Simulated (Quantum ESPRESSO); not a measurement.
**Projected density-of-states run, with input and output: MoS2 (part 2 of 3)**

Continued. System: MoS2 (3 atoms in the cell). Method: Kohn-Sham DFT of a periodic cell, PBEsol, DFT+U, PseudoDojo 0.4.1 SR PBEsol standard, no spin polarisation (Quantum ESPRESSO 7.5); cutoff 1088.45 eV, 5×5×4 k-mesh, Gaussian smearing of 0.05 eV. The structure was built on a prototype by a generator; it need not be a known phase.

Geometry of the input (Å; fractional positions):
```
3.1480  -1.9298  0.0000
3.1480  1.9298  0.0000
-0.0031  0.0000  4.4393
Mo 0.0000  0.0000  0.0000
S  0.6879  0.6879  0.2889
S  0.3121  0.3121  0.7111
```

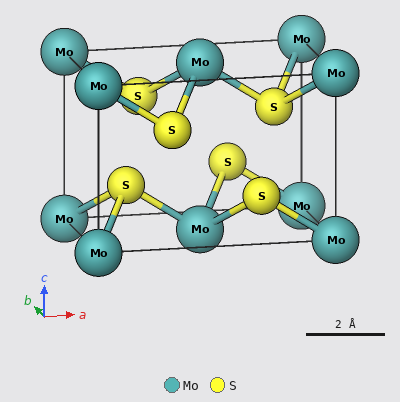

Figure 1. The structure (ball-and-stick view of the cell 2 times as large as that of the calculation, set on its symmetry axes, seen slightly off an axis).

Log, continued:
```
     iteration # 20     ecut=    80.00 Ry     beta= 0.30
     Davidson diagonalization with overlap
     ethr =  4.50E-07,  avg # of iterations =  2.0

     total energy              =    -184.15853921 Ry
     estimated scf accuracy    <       0.00033553 Ry

     iteration # 21     ecut=    80.00 Ry     beta= 0.30
     Davidson diagonalization with overlap
     ethr =  4.50E-07,  avg # of iterations =  2.0

     total energy              =    -184.15901513 Ry
     estimated scf accuracy    <       0.00020674 Ry

     iteration # 22     ecut=    80.00 Ry     beta= 0.30
     Davidson diagonalization with overlap
     ethr =  4.50E-07,  avg # of iterations =  2.0

     total energy              =    -184.16035773 Ry
     estimated scf accuracy    <       0.00009477 Ry

     iteration # 23     ecut=    80.00 Ry     beta= 0.30
     Davidson diagonalization with overlap
     ethr =  3.64E-07,  avg # of iterations =  1.0

     total energy              =    -184.16027495 Ry
     estimated scf accuracy    <       0.00004264 Ry

     iteration # 24     ecut=    80.00 Ry     beta= 0.30
     Davidson diagonalization with overlap
     ethr =  1.64E-07,  avg # of iterations =  1.8

     total energy              =    -184.16030794 Ry
     estimated scf accuracy    <       0.00006783 Ry

     iteration # 25     ecut=    80.00 Ry     beta= 0.30
     Davidson diagonalization with overlap
     ethr =  1.64E-07,  avg # of iterations =  1.0

     total energy              =    -184.16032521 Ry
     estimated scf accuracy    <       0.00009802 Ry

     iteration # 26     ecut=    80.00 Ry     beta= 0.30
     Davidson diagonalization with overlap
     ethr =  1.64E-07,  avg # of iterations =  1.0

     total energy              =    -184.16034625 Ry
     estimated scf accuracy    <       0.00009641 Ry

     iteration # 27     ecut=    80.00 Ry     beta= 0.30
     Davidson diagonalization with overlap
     ethr =  1.64E-07,  avg # of iterations =  1.0

     total energy              =    -184.15988257 Ry
     estimated scf accuracy    <       0.00007800 Ry

     iteration # 28     ecut=    80.00 Ry     beta= 0.30
     Davidson diagonalization with overlap
     ethr =  1.64E-07,  avg # of iterations =  2.0

     total energy              =    -184.16011993 Ry
     estimated scf accuracy    <       0.00008005 Ry

     iteration # 29     ecut=    80.00 Ry     beta= 0.30
     Davidson diagonalization with overlap
     ethr =  1.64E-07,  avg # of iterations =  1.0

     total energy              =    -184.16007135 Ry
     estimated scf accuracy    <       0.00009717 Ry

     iteration # 30     ecut=    80.00 Ry     beta= 0.30
     Davidson diagonalization with overlap
     ethr =  1.64E-07,  avg # of iterations =  1.4

     total energy              =    -184.15979421 Ry
     estimated scf accuracy    <       0.00007400 Ry

     iteration # 31     ecut=    80.00 Ry     beta= 0.30
     Davidson diagonalization with overlap
     ethr =  1.64E-07,  avg # of iterations =  2.0

     total energy              =    -184.15994904 Ry
     estimated scf accuracy    <       0.00012729 Ry

     iteration # 32     ecut=    80.00 Ry     beta= 0.30
     Davidson diagonalization with overlap
     ethr =  1.64E-07,  avg # of iterations =  1.0

     total energy              =    -184.15853521 Ry
     estimated scf accuracy    <       0.00013514 Ry

     iteration # 33     ecut=    80.00 Ry     beta= 0.30
     Davidson diagonalization with overlap
     ethr =  1.64E-07,  avg # of iterations =  2.1

     total energy              =    -184.16035778 Ry
     estimated scf accuracy    <       0.00001558 Ry

     iteration # 34     ecut=    80.00 Ry     beta= 0.30
     Davidson diagonalization with overlap
     ethr =  5.99E-08,  avg # of iterations =  2.0

     total energy              =    -184.16037147 Ry
     estimated scf accuracy    <       0.00001316 Ry

     iteration # 35     ecut=    80.00 Ry     beta= 0.30
     Davidson diagonalization with overlap
     ethr =  5.06E-08,  avg # of iterations =  2.0

     total energy              =    -184.15973224 Ry
     estimated scf accuracy    <       0.00001164 Ry

     iteration # 36     ecut=    80.00 Ry     beta= 0.30
     Davidson diagonalization with overlap
     ethr =  4.48E-08,  avg # of iterations =  3.0

     total energy              =    -184.16049859 Ry
     estimated scf accuracy    <       0.00001919 Ry

     iteration # 37     ecut=    80.00 Ry     beta= 0.30
     Davidson diagonalization with overlap
     ethr =  4.48E-08,  avg # of iterations =  2.0

     total energy              =    -184.16058705 Ry
     estimated scf accuracy    <       0.00000865 Ry

     iteration # 38     ecut=    80.00 Ry     beta= 0.30
     Davidson diagonalization with overlap
     ethr =  3.33E-08,  avg # of iterations =  1.0

     total energy              =    -184.16051400 Ry
     estimated scf accuracy    <       0.00000616 Ry

     iteration # 39     ecut=    80.00 Ry     beta= 0.30
     Davidson diagonalization with overlap
     ethr =  2.37E-08,  avg # of iterations =  2.0

     total energy              =    -184.16040847 Ry
     estimated scf accuracy    <       0.00000222 Ry

     iteration # 40     ecut=    80.00 Ry     beta= 0.30
     Davidson diagonalization with overlap
     ethr =  8.52E-09,  avg # of iterations =  3.1

     total energy              =    -184.16061066 Ry
     estimated scf accuracy    <       0.00000218 Ry

     iteration # 41     ecut=    80.00 Ry     beta= 0.30
     Davidson diagonalization with overlap
     ethr =  8.37E-09,  avg # of iterations =  2.0

     total energy              =    -184.16061174 Ry
     estimated scf accuracy    <       0.00000046 Ry

     iteration # 42     ecut=    80.00 Ry     beta= 0.30
     Davidson diagonalization with overlap
     ethr =  1.77E-09,  avg # of iterations =  2.0

     total energy              =    -184.16062489 Ry
     estimated scf accuracy    <       0.00000015 Ry

     iteration # 43     ecut=    80.00 Ry     beta= 0.30
     Davidson diagonalization with overlap
     ethr =  5.64E-10,  avg # of iterations =  2.0

     total energy              =    -184.16062002 Ry
     estimated scf accuracy    <       0.00000021 Ry

     iteration # 44     ecut=    80.00 Ry     beta= 0.30
     Davidson diagonalization with overlap
     ethr =  5.64E-10,  avg # of iterations =  2.2

     End of self-consistent calculation

     =================== HUBBARD OCCUPATIONS ===================
     ------------------------ ATOM    1 ------------------------
     Tr[ns(  1)] =   4.78151
     eigenvalues:
       0.193  0.268  0.398  0.553  0.979
     eigenvectors (columns):
      -0.350 -0.705  0.159  0.013  0.595
      -0.106 -0.359  0.081 -0.781 -0.493
       0.647 -0.101  0.754  0.000  0.059
       0.131  0.432 -0.104 -0.624  0.630
       0.656 -0.420 -0.624  0.005  0.054
     occupation matrix ns (before diag.):
       0.514 -0.213  0.058  0.266  0.027
      -0.213  0.615 -0.008 -0.081 -0.022
       0.058 -0.008  0.313  0.010 -0.091
       0.266 -0.081  0.010  0.661  0.025
       0.027 -0.022 -0.091  0.025  0.288

     Number of occupied Hubbard levels =    4.7815

          k = 0.0000 0.0000 0.0000 (  4397 PWs)   bands (ev):

   -50.8325 -25.5657 -24.6221 -24.4747  -3.7598  -0.2082   4.7426   5.6907
     6.4270   8.7231   9.8203  10.5500  11.3271  11.6030  11.9740  13.2141
    13.2973  14.7379  17.0304  17.7159  19.8741  23.2205  23.3173

          k = 0.0000 0.0000 0.2079 (  4398 PWs)   bands (ev):

   -50.8325 -25.5664 -24.6221 -24.4762  -3.4025  -1.0035   5.6450   5.8581
     6.6866   8.4925   9.5699   9.6053  10.3326  11.2613  11.9010  13.9791
    14.2870  15.7059  18.2539  18.2710  19.8926  21.7177  22.0259

          k = 0.0000 0.0000-0.4159 (  4372 PWs)   bands (ev):

   -50.8326 -25.5672 -24.6221 -24.4776  -2.5962  -2.1509   5.8138   7.0775
     7.3002   8.3124   8.6718   8.7257   9.3186  11.1038  11.8737  14.8679
    15.3882  17.1732  18.6250  19.0156  19.5859  20.7757  20.8454

          k = 0.1173 0.1913 0.0001 (  4392 PWs)   bands (ev):

   -50.8310 -25.5739 -24.6381 -24.4752  -3.3719  -0.5620   5.2257   6.0225
     6.6221   8.2141   8.5435   9.7119  10.2500  11.2139  12.4697  13.8930
    14.2797  16.3302  18.0445  18.3926  20.5049  21.2102  21.5702

          k = 0.1173 0.1913 0.2080 (  4398 PWs)   bands (ev):

   -50.8310 -25.5744 -24.6381 -24.4766  -3.1171  -0.9560   5.2598   5.9869
     6.9147   7.3542   8.7823   9.8901  11.0555  11.5872  12.5934  12.9941
    14.0381  16.4956  17.5865  18.7220  20.5284  20.9954  22.1869

          k = 0.1173 0.1913-0.4158 (  4381 PWs)   bands (ev):

   -50.8309 -25.5752 -24.6380 -24.4779  -2.4404  -1.8716   5.5270   6.4144
     6.4851   7.4759   8.9832   9.8452  10.3470  11.2595  12.8008  13.3578
    14.2812  16.9035  18.6716  19.6651  20.2407  20.2624  21.5054

          k = 0.1173 0.1913-0.2079 (  4398 PWs)   bands (ev):

   -50.8309 -25.5747 -24.6380 -24.4765  -2.9997  -1.1895   5.2537   6.4078
     7.2066   7.8231   8.1741   9.5334  10.3538  10.9870  12.3856  13.7600
    15.0239  17.1051  18.7426  19.0805  19.4684  20.3102  21.7337

          k = 0.2346 0.3827 0.0002 (  4384 PWs)   bands (ev):

   -50.8286 -25.5881 -24.6631 -24.4759  -2.4100  -1.3660   5.5285   6.5670
     6.9630   7.7007   8.2681   8.4671   8.9720  10.9392  12.5186  14.0935
    15.0759  18.1982  18.8581  19.4350  19.6636  20.8977  22.0846

          k = 0.2346 0.3827 0.2081 (  4398 PWs)   bands (ev):

   -50.8284 -25.5885 -24.6630 -24.4772  -2.4268  -1.1682   5.0213   5.4973
     6.4538   7.9217   8.9081   9.4044  10.3663  11.4117  12.4079  13.5890
    14.0559  16.5555  17.8631  19.8407  20.5171  22.5891  23.1578

          k = 0.2346 0.3827-0.4157 (  4404 PWs)   bands (ev):

   -50.8281 -25.5891 -24.6629 -24.4784  -2.1686  -1.3882   4.8508   5.2364
     6.1760   8.2067   9.0524   9.6717  10.8892  11.3647  12.3502  13.3979
    14.4546  16.0048  18.1682  19.9559  21.2837  22.0541  22.5758

          k = 0.2346 0.3827-0.2078 (  4398 PWs)   bands (ev):

   -50.8283 -25.5887 -24.6629 -24.4772  -2.0687  -1.6700   5.2441   6.1234
     6.6159   7.8572   8.6849   8.7161   9.5404  10.9936  12.4917  14.5881
    14.9473  17.0421  18.5891  20.3005  20.5332  20.8096  21.8734

          k = 0.1173-0.1913 0.0001 (  4392 PWs)   bands (ev):

   -50.8310 -25.5722 -24.6359 -24.4794  -3.3719  -0.5600   5.2205   6.0039
     6.5523   8.2581   8.5276   9.6858  10.3503  11.5863  12.1107  13.8691
    14.2691  16.3369  18.0451  18.4009  20.5017  21.2143  21.5644

          k = 0.1173-0.1913 0.2080 (  4398 PWs)   bands (ev):

   -50.8309 -25.5727 -24.6358 -24.4808  -3.1198  -0.9443   5.2770   6.0029
     6.7421   7.3461   8.9193   9.8418  11.1306  11.8826  12.3299  12.9118
    14.0561  16.4983  17.5931  18.7275  20.5391  20.9934  22.1736

          k = 0.1173-0.1913-0.4158 (  4381 PWs)   bands (ev):

   -50.8308 -25.5735 -24.6357 -24.4822  -2.4426  -1.8688   5.4935   6.3760
     6.4965   7.5567   8.8602   9.8373  10.3372  11.6255  12.5929  13.3759
    14.2253  16.9077  18.6696  19.6602  20.2434  20.2625  21.4971

          k = 0.1173-0.1913-0.2079 (  4398 PWs)   bands (ev):

   -50.8308 -25.5730 -24.6358 -24.4808  -2.9967  -1.1992   5.1974   6.4077
     7.3189   7.7370   8.1722   9.4962  10.3116  11.4069  12.1671  13.7154
    14.9816  17.1076  18.7493  19.0685  19.4696  20.3122  21.7311

          k = 0.2346-0.0000 0.0002 (  4387 PWs)   bands (ev):

   -50.8309 -25.5819 -24.6298 -24.4828  -3.3228  -0.6376   5.1328   6.3851
     6.6321   7.4582   8.5758   9.3508  10.3403  12.1125  12.3770  13.6792
    14.2195  16.3690  18.8557  19.1010  19.2657  20.8227  21.0050

          k = 0.2346-0.0000 0.2081 (  4399 PWs)   bands (ev):

   -50.8313 -25.5822 -24.6297 -24.4843  -3.1019  -1.0134   5.2531   6.4490
     7.1830   7.8963   8.2059   8.6061   9.5242  12.1825  12.5251  13.9588
    14.8182  17.4002  18.5081  18.8746  19.6526  19.9906  21.0774

          k = 0.2346-0.0000-0.4157 (  4406 PWs)   bands (ev):

   -50.8315 -25.5830 -24.6297 -24.4857  -2.5521  -1.7564   5.1066   6.2598
     7.1418   8.3059   8.7060   8.8389   9.7367  12.1319  12.4825  13.4193
    14.1726  17.4196  18.5050  20.0164  20.1514  20.2242  21.0224

          k = 0.2346-0.0000-0.2078 (  4397 PWs)   bands (ev):

   -50.8310 -25.5827 -24.6298 -24.4841  -2.9843  -1.1795   4.8717   6.4146
     6.6266   8.0180   8.9853   9.4979  10.2449  12.3017  12.7199  12.9179
    13.5150  16.8202  17.9508  19.3448  20.5476  20.6088  21.3913

          k = 0.3519 0.1913 0.0002 (  4400 PWs)   bands (ev):

   -50.8282 -25.5964 -24.6492 -24.4839  -2.6329  -1.1411   5.7656   6.1344
     6.4046   7.2741   8.0219   8.8224   9.7392  12.3280  12.4934  13.4800
    14.6717  17.5426  18.4927  19.2765  20.3153  20.7684  21.1229

          k = 0.3519 0.1913 0.2082 (  4411 PWs)   bands (ev):

   -50.8285 -25.5967 -24.6491 -24.4853  -2.5711  -1.1579   5.4865   5.9906
     6.5058   7.2075   7.8718   9.1574  10.0542  12.1165  12.5263  13.8865
    14.3576  17.6631  18.8507  19.1811  19.4900  21.1367  22.2236

          k = 0.3519 0.1913-0.4156 (  4402 PWs)   bands (ev):

   -50.8287 -25.5972 -24.6490 -24.4865  -2.3359  -1.3730   4.9702   5.3002
     6.7402   7.7417   8.7502   9.5074   9.9378  12.0034  12.4416  13.4670
    14.5393  17.0444  18.4822  19.6499  20.8325  21.4918  21.7047

          k = 0.3519 0.1913-0.2077 (  4409 PWs)   bands (ev):

   -50.8284 -25.5969 -24.6491 -24.4850  -2.4214  -1.3288   4.9481   5.5563
     6.7917   8.0937   8.7575   9.1511   9.5062  11.9295  12.4444  13.6966
    14.5284  17.6008  18.3517  18.9446  19.3037  21.4134  22.6986

          k =-0.1173-0.5740-0.0001 (  4397 PWs)   bands (ev):

   -50.8283 -25.5949 -24.6663 -24.4818  -1.8837  -1.7025   5.3937   5.7441
     6.8819   7.7771   8.0864   8.9015   9.2123  11.8378  12.5273  13.6421
    14.1504  17.7924  18.9661  19.2135  19.8183  21.7776  22.7957

          k =-0.1173-0.5740 0.2079 (  4402 PWs)   bands (ev):

   -50.8280 -25.5954 -24.6659 -24.4831  -1.8804  -1.6288   5.2846   5.7976
     6.5783   7.1606   8.2116   9.0501   9.7463  12.0869  12.4629  13.9001
    14.3810  17.8263  19.0468  19.7361  19.8934  21.6024  22.1958

          k =-0.1173-0.5740-0.4160 (  4400 PWs)   bands (ev):

   -50.8279 -25.5958 -24.6657 -24.4843  -1.9698  -1.4133   4.9713   5.2008
     6.4219   7.8625   8.5696   8.8740   9.9679  11.8762  12.4739  14.4408
    14.9990  17.0021  18.9161  19.8592  20.4109  21.3533  22.5746

          k =-0.1173-0.5740-0.2080 (  4400 PWs)   bands (ev):

   -50.8281 -25.5953 -24.6660 -24.4830  -1.9819  -1.4844   5.1447   5.2747
     6.4454   8.1046   8.6907   9.0017   9.5880  11.6312  12.4264  13.7834
    14.6908  17.8047  18.3679  19.5236  19.9581  21.6125  22.7388

          k = 0.0000-0.3827 0.0000 (  4386 PWs)   bands (ev):

   -50.8305 -25.5797 -24.6580 -24.4789  -2.7596  -0.9936   5.5037   6.1511
     6.9144   7.3437   8.4150   9.0677   9.5635  11.6021  12.4825  13.4529
    14.5660  17.9345  18.5547  19.5345  19.7216  21.3499  21.7729

          k = 0.0000-0.3827 0.2079 (  4379 PWs)   bands (ev):

   -50.8300 -25.5804 -24.6577 -24.4802  -2.5117  -1.2383   5.4803   5.7220
     6.3354   8.0459   8.4910   9.4380   9.5602  11.9635  12.4363  13.8278
    14.2183  17.7385  18.7232  18.9861  19.5211  21.8962  22.1505

          k = 0.0000-0.3827-0.4159 (  4394 PWs)   bands (ev):

   -50.8295 -25.5809 -24.6576 -24.4815  -2.0186  -1.7324   5.1530   5.4488
     6.8442   7.4829   8.2630   9.9237  10.7302  11.8676  12.3508  13.4507
    14.2413  17.6820  18.4993  19.4923  20.6849  21.0437  21.2950

          k = 0.0000-0.3827-0.2079 (  4379 PWs)   bands (ev):

   -50.8300 -25.5803 -24.6578 -24.4802  -2.5092  -1.2456   5.4129   5.7141
     6.3603   8.3382   8.3800   9.4045   9.5185  11.8337  12.5214  13.7860
    14.2508  17.7378  18.7319  18.9765  19.5222  21.8980  22.1581

          k = 0.2346-0.3827 0.0002 (  4384 PWs)   bands (ev):

   -50.8289 -25.5835 -24.6590 -24.4851  -2.4102  -1.3646   5.3875   6.5918
     6.9635   7.6925   8.2750   8.3768   9.1967  11.2455  12.3139  14.0630
    14.9890  18.1929  18.8661  19.4329  19.6653  20.8960  22.0839

          k = 0.2346-0.3827 0.2081 (  4398 PWs)   bands (ev):

   -50.8285 -25.5840 -24.6589 -24.4864  -2.4272  -1.1660   4.9612   5.5131
     6.3849   7.9147   8.8802   9.5028  10.4494  11.6783  12.2924  13.6000
    13.8675  16.5546  17.8616  19.8407  20.5231  22.5930  23.1561

          k = 0.2346-0.3827-0.4157 (  4404 PWs)   bands (ev):

   -50.8281 -25.5845 -24.6585 -24.4878  -2.1717  -1.3850   4.7757   5.2493
     6.1347   8.3206   8.9721   9.6767  10.9017  11.7060  12.2414  13.3201
    14.3655  15.9984  18.1654  19.9686  21.2806  22.0572  22.5739

          k = 0.2346-0.3827-0.2078 (  4398 PWs)   bands (ev):

   -50.8285 -25.5841 -24.6587 -24.4864  -2.0681  -1.6735   5.1303   6.1430
     6.5565   7.9538   8.7052   8.8102   9.4418  11.3493  12.2953  14.5516
    14.8653  17.0536  18.5873  20.3028  20.5264  20.8153  21.8729

          k = 0.3519-0.1913 0.0002 (  4400 PWs)   bands (ev):

   -50.8281 -25.5935 -24.6461 -24.4902  -2.6315  -1.1399   5.6781   6.1188
     6.3620   7.2676   8.1193   8.8121   9.9510  12.2530  12.5415  13.3597
    14.6754  17.5502  18.4979  19.2603  20.3207  20.7671  21.1196

          k = 0.3519-0.1913 0.2082 (  4411 PWs)   bands (ev):

   -50.8283 -25.5938 -24.6460 -24.4917  -2.5680  -1.1569   5.4302   5.9886
     6.4990   7.1384   7.8976   9.2020  10.2270  12.2317  12.3849  13.8576
    14.3056  17.6606  18.8517  19.1862  19.4897  21.1286  22.2202

          k = 0.3519-0.1913-0.4156 (  4402 PWs)   bands (ev):

   -50.8285 -25.5943 -24.6457 -24.4930  -2.3328  -1.3768   4.8963   5.3711
     6.6579   7.7599   8.7468   9.5088   9.9965  12.2831  12.3288  13.4740
    14.3778  17.0404  18.4875  19.6499  20.8460  21.4945  21.6911

          k = 0.3519-0.1913-0.2077 (  4409 PWs)   bands (ev):
```

Timing: the Quantum ESPRESSO run behind this (3 atoms in its input) took 9.3 min of wall time on one thread of Arm Neoverse V1. The host was shared with other jobs, which can slow a run.
